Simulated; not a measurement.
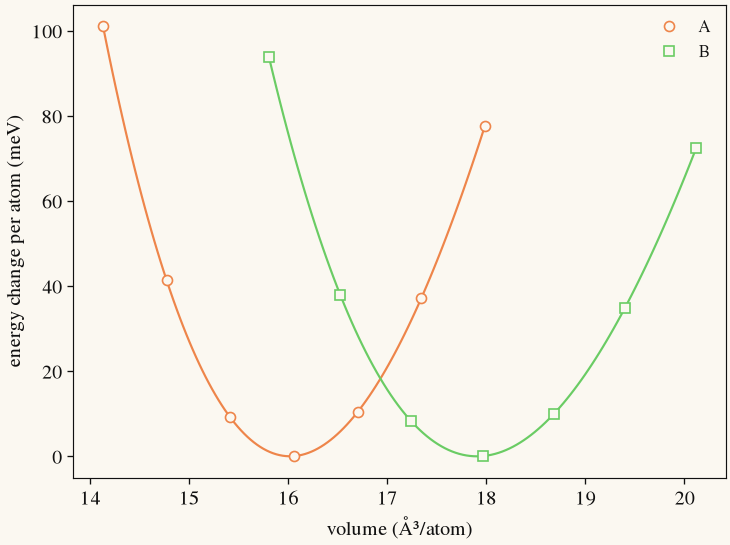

The figure compares two calculations of the energy against volume, each curve from its own zero. The first is for Ti, space group Fm-3m (No. 225).

The cell holds 1 atom.

How it was computed, with an electronic-structure code: plane-wave DFT, scalar-relativistic PAW made under PBE with cores redone for the functional, no dispersion; the given relaxed cell is scaled uniformly, energy at zero smearing counts from the unscaled cell, pressure at the given Fermi-Dirac smearing is positive in compression. Level: LDA, no spin polarisation.

- wave cutoff: 420 eV
- smearing width: 0.1 eV
- k mesh: 15×15×15

In the second, the level changes from LDA to RPBE, each curve being scaled from that level's own relaxed cell.

> Which of A and B is the second calculation, and what did the change do?

B. The equilibrium volume rises from 16.02 to 17.91 Å³/atom (+12 %) and the bulk modulus falls from 122 to 101 GPa (−17 %). As usual, the local density approximation binds more tightly than this gradient-corrected functional.

V0 and the bulk modulus come from third-order Birch–Murnaghan fits.

Timing: 14 timed runs behind this needed 0.71 to 1.3 s of wall time each (median 0.78 s), on 2 threads of Arm Neoverse V1. The hosts were shared, and the program was a development build.
